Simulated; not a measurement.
System: RhO₂, space group Fm-3m (No. 225) (one of a set of cubic test structures, which need not be the stable phase).

Method: equation of state of a cubic crystal from periodic Kohn-Sham density functional theory without spin, third-order Birch-Murnaghan fit to the free energies; pressure of the converged LAPW basis (development build). Level: r2SCAN.

| setting | value |
| --- | --- |
| structure type | fluorite |
| atoms in cell | 3 |
| space group number | 225 |
| lattice centring | face-centred primitive |
| k mesh | 12×12×12 |
| occupation method | Fermi–Dirac |
| occupation width | 0.1 eV |
| datasets | all-electron LAPW |
| density tolerance | 1e−09 eV |
| bands | 31 |
| nucleus | point |
| search for lower states | default |

Predict the energy above the lowest point and pressure against volume. The volume takes the values 9.08, 9.37, 9.67, 9.96, 10.26 Å³/atom.

A third-order Birch–Murnaghan fit gives V0 = 9.60 Å³/atom, B0 = 283 GPa and B′ = 4.7. The energy above the lowest point is 28.2 meV/atom at volume 9.08 Å³/atom and 34.4 meV/atom at 10.26 Å³/atom; the lowest computed point is at volume 9.67 Å³/atom (0.0 meV/atom), and no other minimum shows. The pressure falls from 18.3 GPa at volume 9.08 Å³/atom to −16.0 GPa at 10.26 Å³/atom, and changes sign near 9.61 Å³/atom.

```tsv
volume (Å³/atom)	energy above the lowest point (meV/atom)	pressure (GPa)
9.08	28.2	18.3
9.37	4.8	7.3
9.67	0.0	-1.8
9.96	10.7	-9.5
10.26	34.4	-16.0
```

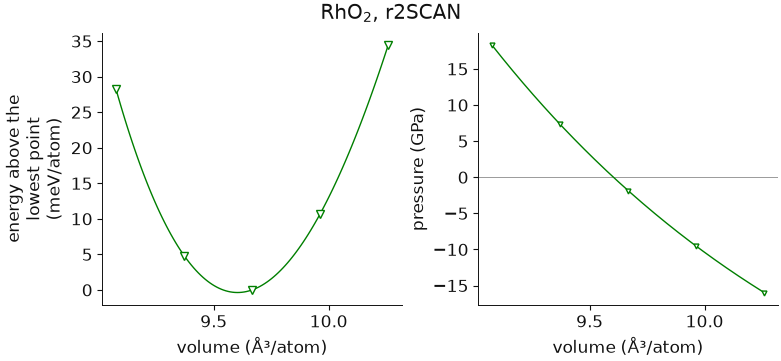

Note: cubic model structure, not the ambient form; no spin polarisation, a magnetic state may lie lower.
